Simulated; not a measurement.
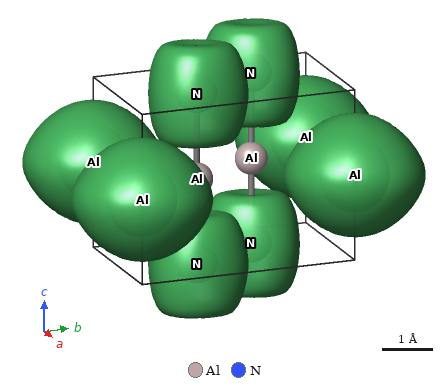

Figure 1: Al₃N₂. Isosurface of the ELF at 0.65 (green), seen slightly off an axis. Only the valence region is drawn (cores and ρ < 0.01 e/Å³ removed). Sticks mark near contacts.

Space group P6/mmm; a structure generated by program, which may or may not match a known phase; computed without spin polarisation.

These are results of an electronic-structure code, DFT PBE, scalar-relativistic, plane waves, PAW, not measurements.

Core electrons are frozen (PAW), and the valence fields are smoothed inside the atomic spheres.

**Describe the localisation domains.**

The ELF exceeds this value in two regions on N in which the atom's valence shell and bonds are merged and one region wrapped around Al (its valence shell), counted in one cell of 5 atoms. Regions shared between cells count once.

Values along some short contacts:
Al–N (1.72 Å): the ELF peaks at about 0.85 in the valence shell of N, 0.8 Å from its nucleus, and is about 0.85 at the midpoint.

Cost: the PBE cell relaxation behind this (5 atoms in its input) took 60 s of wall time on one thread of Arm Neoverse V1, with a peak memory of 0.46 GiB. The host was shared, and the program was a development build.
